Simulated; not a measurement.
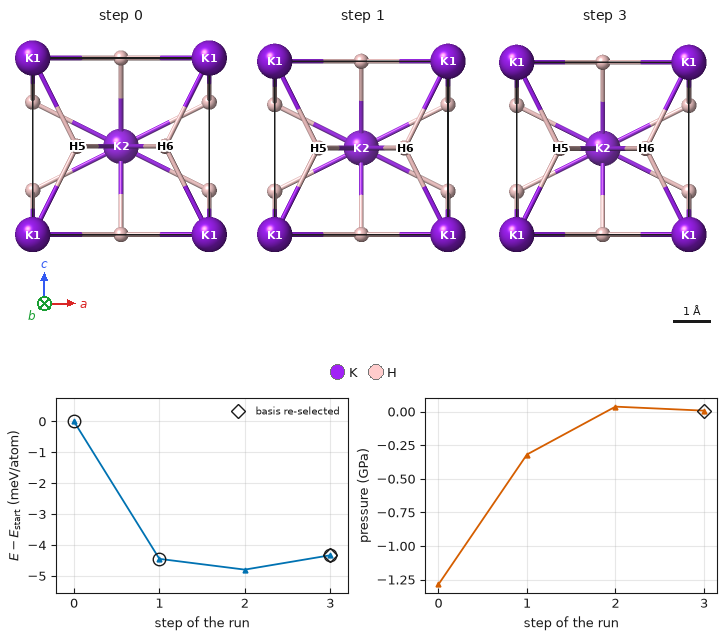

Frames of a relaxation of crystalline KH3 (built on the A15 type), marked on the history of the run. A ball-and-stick model of the cell of the calculation, seen along the b axis.

Case: A15 type (Pm-3n, No. 223).

Level of theory: DFT PBE, scalar-relativistic, plane waves, PAW.

Input file:
```yaml
crystal:
  lattice:
    - [4.8444968704, 0.0, 0.0]
    - [0.0, 4.8444968704, 0.0]
    - [0.0, 0.0, 4.8444968704]
  atoms:
    - { symbol: K, position: [0.0, 0.0, 0.0] }
    - { symbol: K, position: [0.5, 0.5, 0.5] }
    - { symbol: H, position: [0.0, 0.5, 0.25] }
    - { symbol: H, position: [0.0, 0.5, 0.75] }
    - { symbol: H, position: [0.25, 0.0, 0.5] }
    - { symbol: H, position: [0.75, 0.0, 0.5] }
    - { symbol: H, position: [0.5, 0.75, 0.0] }
    - { symbol: H, position: [0.5, 0.25, 0.0] }
basis:
  ecutwfc: 420
kpoints:
  mp_grid: { grid: [8, 8, 8] }
hamiltonian:
  xc: pbe
scf:
  occupations: { method: gaussian, width: 0.1 }
output:
  forces: true
  stress: true
  eigenvalues: true
relax:
  adjacent_minimum: "off"
  f_tol: 0.01
  max_steps: 80
  cell: { stress_tol: 0.05 }
```

Command:
```bash
dft run input.yaml --threads 1 --pin off --max-ram 2560MiB --backend cpu --events-out ev --progress --plain --runs-dir out
```

Question: What happens along the run?

Answer: The atoms keep their places relative to the cell (all moves are under 0.005 Å). The volume changes by −7.2 %, with a = b = c 4.844 → 4.726 Å (−2.5 %). Among the contacts that change: K1–H3 2.708 → 2.642 Å. The space group stays Pm-3n (No. 223). After 2 accepted moves (3 points after the start) the energy has fallen by 4.3 meV per atom. All forces vanish by symmetry, so only the cell relaxes. The pressure goes from −1.29 to 0.01 GPa. At 1 point the geometry stayed and the basis and grid were re-selected for the new cell (energy shift of 0.5 meV per atom at most each time). Energy changes below include the shifts from bases selected anew. From step 0 to 1: volume −5.5 %, energy −4.4 meV per atom. From step 1 to 3: volume −1.8 %, energy +0.1 meV per atom.

| step | E − E(0), meV/atom | pressure, GPa | volume, Å³/atom | note |
| --- | --- | --- | --- | --- |
| 0 | 0.00 | -1.29 | 14.212 |  |
| 1 | -4.45 | -0.32 | 13.431 |  |
| 2 | -4.79 | 0.04 | 13.193 |  |
| 3 | -4.33 | 0.01 | 13.193 | same geometry, new basis |

The PBE cell relaxation behind this (8 atoms in its input) took 17 s of wall time on one thread of Arm Neoverse V1, with a peak memory of 0.37 GiB. The host was shared, so the time is rough. The program was a development build.
